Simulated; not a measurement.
The calculation's input:

```
crystal:
  lattice:
    - [7.16544, 0.0, 0.0]
    - [0.0, 7.16544, 0.0]
    - [0.0, 0.0, 8.62]
  atoms:
    - { symbol: Si, position: [0.4301096747, 0.4301096747, 0.0] }
    - { symbol: Si, position: [0.0698903253, 0.9301096747, 0.25] }
    - { symbol: Si, position: [0.5698903253, 0.5698903253, 0.5] }
    - { symbol: Si, position: [0.9301096747, 0.0698903253, 0.75] }
    - { symbol: Si, position: [0.3740961031, 0.152187799, 0.2344320562] }
    - { symbol: Si, position: [0.347812201, 0.8740961031, 0.4844320562] }
    - { symbol: Si, position: [0.6259038969, 0.847812201, 0.7344320562] }
    - { symbol: Si, position: [0.652187799, 0.1259038969, 0.9844320562] }
    - { symbol: Si, position: [0.8740961031, 0.347812201, 0.5155679438] }
    - { symbol: Si, position: [0.847812201, 0.6259038969, 0.2655679438] }
    - { symbol: Si, position: [0.1259038969, 0.652187799, 0.0155679438] }
    - { symbol: Si, position: [0.152187799, 0.3740961031, 0.7655679438] }
    - { symbol: O, position: [0.3704353298, 0.3588996299, 0.1746251381] }
    - { symbol: O, position: [0.1411003701, 0.8704353298, 0.4246251381] }
    - { symbol: O, position: [0.6295646702, 0.6411003701, 0.6746251381] }
    - { symbol: O, position: [0.8588996299, 0.1295646702, 0.9246251381] }
    - { symbol: O, position: [0.8704353298, 0.1411003701, 0.5753748619] }
    - { symbol: O, position: [0.6411003701, 0.6295646702, 0.3253748619] }
    - { symbol: O, position: [0.1295646702, 0.8588996299, 0.0753748619] }
    - { symbol: O, position: [0.3588996299, 0.3704353298, 0.8253748619] }
    - { symbol: O, position: [0.1511079951, 0.1301533217, 0.2263218185] }
    - { symbol: O, position: [0.3698466783, 0.6511079951, 0.4763218185] }
    - { symbol: O, position: [0.8488920049, 0.8698466783, 0.7263218185] }
    - { symbol: O, position: [0.6301533217, 0.3488920049, -0.0236781815] }
    - { symbol: O, position: [0.6511079951, 0.3698466783, 0.5236781815] }
    - { symbol: O, position: [0.8698466783, 0.8488920049, 0.2736781815] }
    - { symbol: O, position: [0.3488920049, 0.6301533217, 1.0236781815] }
    - { symbol: O, position: [0.1301533217, 0.1511079951, 0.7736781815] }
    - { symbol: O, position: [0.4246730537, 0.053828925, 0.3962916671] }
    - { symbol: O, position: [0.446171075, 0.9246730537, 0.6462916671] }
    - { symbol: O, position: [0.5753269463, 0.946171075, 0.8962916671] }
    - { symbol: O, position: [0.553828925, 0.0753269463, 0.1462916671] }
    - { symbol: O, position: [0.9246730537, 0.446171075, 0.3537083329] }
    - { symbol: O, position: [0.946171075, 0.5753269463, 0.1037083329] }
    - { symbol: O, position: [0.0753269463, 0.553828925, 0.8537083329] }
    - { symbol: O, position: [0.053828925, 0.4246730537, 0.6037083329] }
kpoints:
  mp_grid: { grid: [3, 3, 3] }
scf:
  occupations: { method: fermi_dirac, width: 0.02 }
hamiltonian:
  xc: pbe
  pseudopotentials: { kind: paw }
output:
  forces: true
  stress: true
  populations: true
  efg: { quadrupole_moments_barn: { O: -0.02558 }, contact_densities: true }
  write_density: true
  write_potential: true
  elf: true
  volumetric_format: npy
relax:
  f_tol: 0.02
  max_steps: 60
```

Command:

```sh
dft run input.yaml --threads 4 --pin off --max-ram 8192MiB --backend cpu --events-out ev --progress --plain --runs-dir out
```

Below, planes, directions and counts refer to the conventional cell (a = 7.17 Å, b = 7.17 Å, c = 8.62 Å, α = 90.00°, β = 90.00°, γ = 90.00°).

The fields are those of the relaxed geometry.

Space group P4₁2₁2; computed pressure about 12 GPa in this cell.

Method: DFT, PBE, plane-wave PAW, default files, scalar-relativistic.

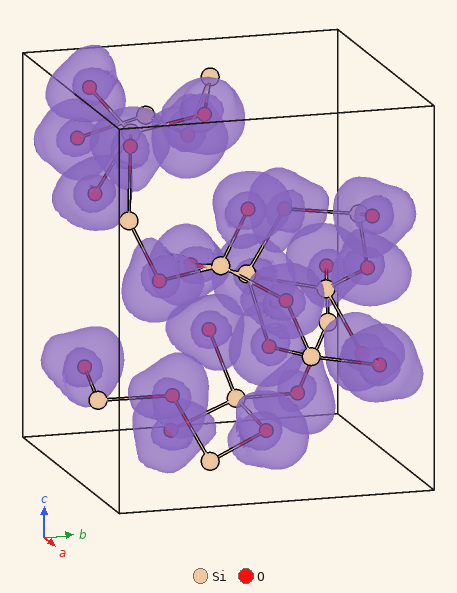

SiO2. Isosurface of the electron localisation function at 0.75 (purple), seen slightly off an axis. Core shells and regions of very low density are left out. Sticks mark near contacts.

In a PAW calculation such maps are meaningful between the atoms, not at the nuclei.

Describe the localisation domains.

At this value the surface marks out 24 regions on O in which the atom's valence shell and bonds are merged, counted in one cell of 36 atoms. Any copies at cell faces, edges or corners count once. Profiles from the grid: Si–O (1.61 Å): the ELF peaks at about 0.85 between the atoms, as expected for a shared but strongly polarised pair. Si–O (1.66 Å): the ELF peaks at about 0.85 between the atoms, as expected for a shared but strongly polarised pair.

Does the calculation make it a metal, or give it a gap?

It is gapped, with a Kohn–Sham gap of 4.7 eV on the k-point mesh, an upper bound to the gap of this method.

The run behind this (36 atoms in its input) took 82 s on 4 threads of Intel Xeon 6975P-C (Granite Rapids), with a peak memory of 1.6 GiB. The host was shared, and the program was a development build.
